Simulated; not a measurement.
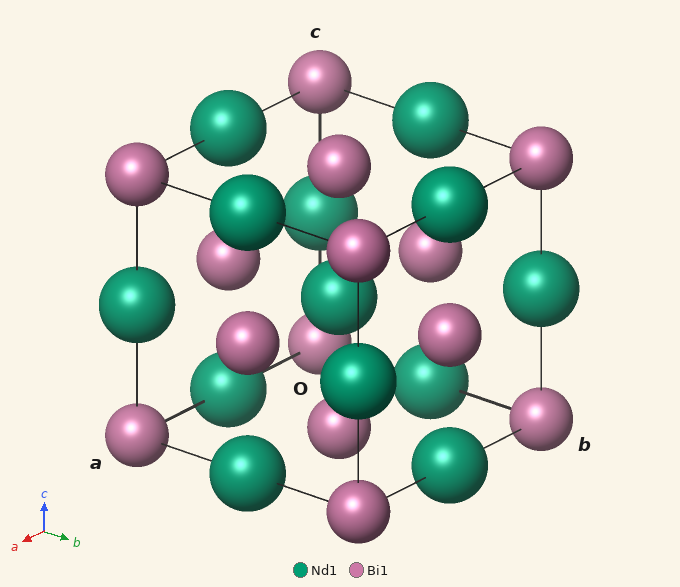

One unit cell; atoms that symmetry makes equivalent share a colour (atoms on faces, edges and corners are repeated). Crystal: NdBi, the input geometry of an electronic-structure calculation (not necessarily at equilibrium). Geometry calculated from the standardised cell; symmetry tolerance 0.002 Å.

a = 6.437 Å, b = 6.437 Å, c = 6.437 Å, α = 90.00°, β = 90.00°, γ = 90.00°; space group Fm-3m, No. 225.

One atom of each site: Nd1 (1/2, 0, 0); Bi1 (0, 0, 0).

Give the multiplicity, Wyckoff letter and site symmetry of each site.

| site | Wyckoff | symmetry |
| --- | --- | --- |
| Nd1 | 4b | m-3m |
| Bi1 | 4a | m-3m |

How many free positional parameters does the structure have?

0: Nd1 0, Bi1 0.

Timing: the calculation behind this (2 atoms in its input, 2 SCF iterations) took 8.1 s of wall time on 4 threads (processor not recorded). The program was a development build.
